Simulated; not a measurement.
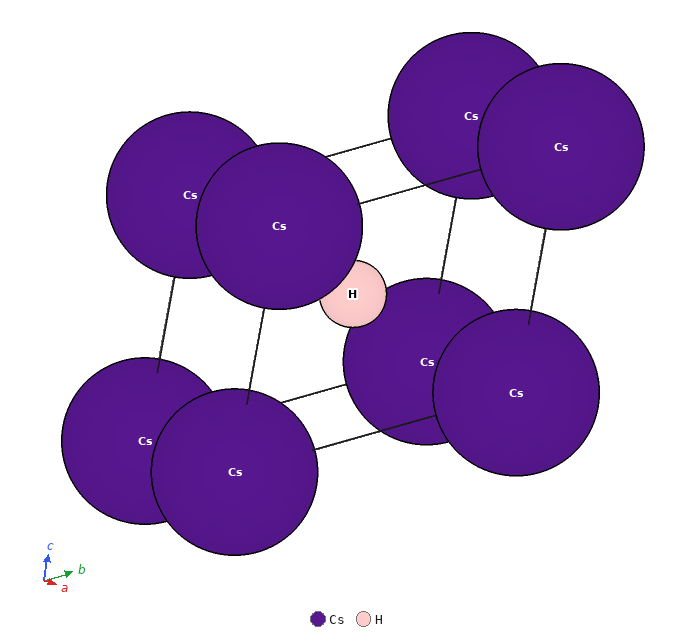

An orthographic spheres-only view of the structure, slightly off an axis. The outline marks the simulation cell.

```xyz
2
Lattice="0.0000 2.7679 2.7679 2.7679 0.0000 2.7679 2.7679 2.7679 0.0000" Properties=species:S:1:pos:R:3 pbc="T T T"
Cs    0.0000    0.0000    0.0000
H     2.7679    2.7679    2.7679
```

Computational set-up: unnamed code, DFT, PAW plane waves, PBEsol, E_cut = 420 eV, an 8×8×8 mesh of k-points, Fermi-Dirac smearing of 0.1 eV, no spin polarisation.

**Give the Bader charge of each element.**

Cs +0.68 e; H -0.68 e.

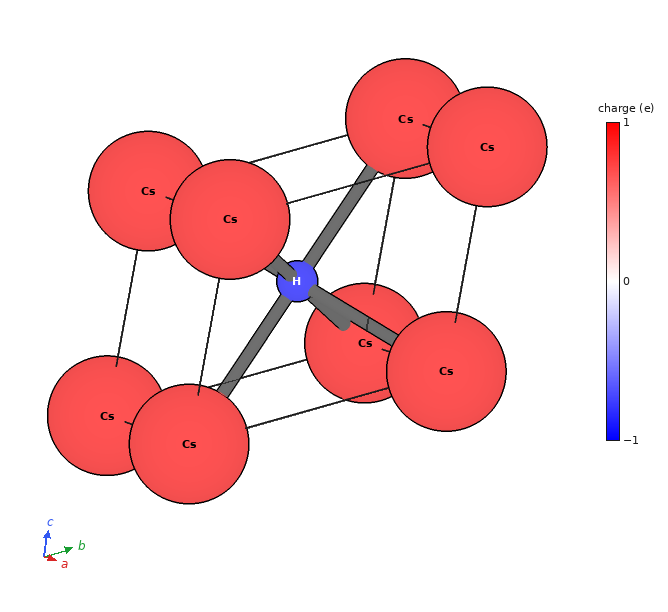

The atoms coloured by those charges.

The structure is a generated cell, made by putting these elements into a known structure type (the compound may or may not exist in this form); no relaxation was done. A calculation with the program used it as input.

At this level of theory the cell isn't at rest (compressed, at 7 GPa), so its distances can differ from those at equilibrium, the more so the softer the solid.

Timing: the run behind this (2 atoms in its input, 3 SCF iterations) took 11 s on one thread (processor not recorded). The program was a development build.
